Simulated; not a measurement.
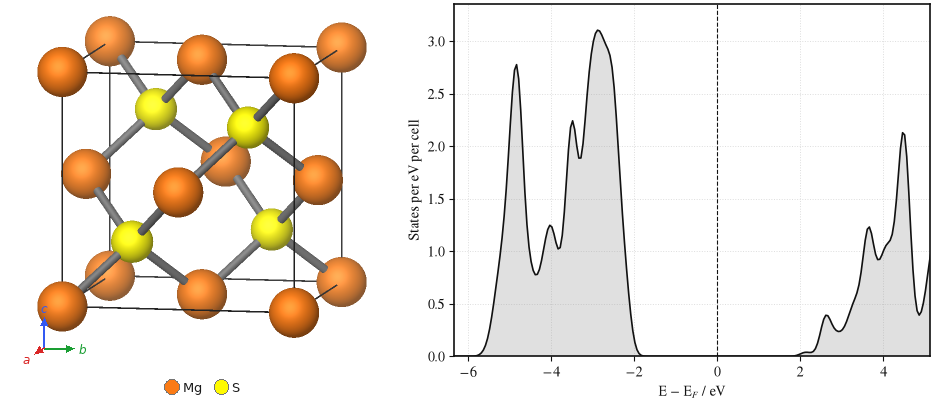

What does this figure show?

Density of states of MgS, space group F-43m (No. 216), 2 atoms in the cell, zincblende type, hydrostatic strain −2.3%, beside the structure. Level of theory: DFT, r2SCAN, plane waves, PAW, no spin polarisation, 8×8×8 k mesh. Energies are counted from the Fermi level, put mid-gap where there is a gap. The curve is built from the levels of the k mesh with Gaussians 0.3 eV wide, which also blur the band edges.

There is a gap; over the k points computed it is 4.26 eV (indirect; the smallest direct gap is 4.52 eV). The upper group of valence states starts about 3.4 eV under the valence-band top (which lies at −2.1 eV on this axis), with a gap beneath it; it holds about 6 electrons a cell.

Time and hardware: the r2SCAN single point behind this (2 atoms in its input) took 1.2 s (wall time) on 4 threads (processor not recorded). The program was a development build.
